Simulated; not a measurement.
```
CELL_PARAMETERS angstrom
2.49388 0.00000 0.00000
0.00000 2.49388 0.00000
0.00000 0.00000 2.49388
ATOMIC_POSITIONS crystal
Ir 0.00000 0.00000 0.00000
```

Space group Pm-3m; set up as Ir, simple cubic; a generated structure, not necessarily the stable one; changed on purpose from its base cell (volume × 0.96); computed pressure about 12 GPa in this cell; computed without spin polarisation.

The calculation used DFT, LDA (PW92), plane waves (420 eV) with PAW, scalar-relativistic.

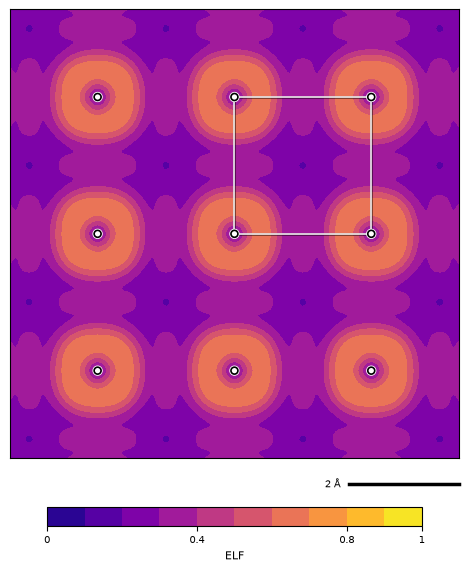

Ir. Electron localisation function on the (010) plane of the conventional cell. Circles mark the nuclei in the plane (Ir).

In a PAW calculation such maps are meaningful between the atoms, not at the nuclei.

### What does the map show?

The section cuts through Ir sites. Ir–Ir (2.49 Å): the ELF is about 0.35 at the midpoint. The features right at Ir lie inside the PAW spheres, where the map follows smoothed inner orbitals and isn't to be read closely.

Run time: the run behind this took 0.92 s on 2 threads of Arm Neoverse V2. The host was shared with other jobs. The program was a development build.
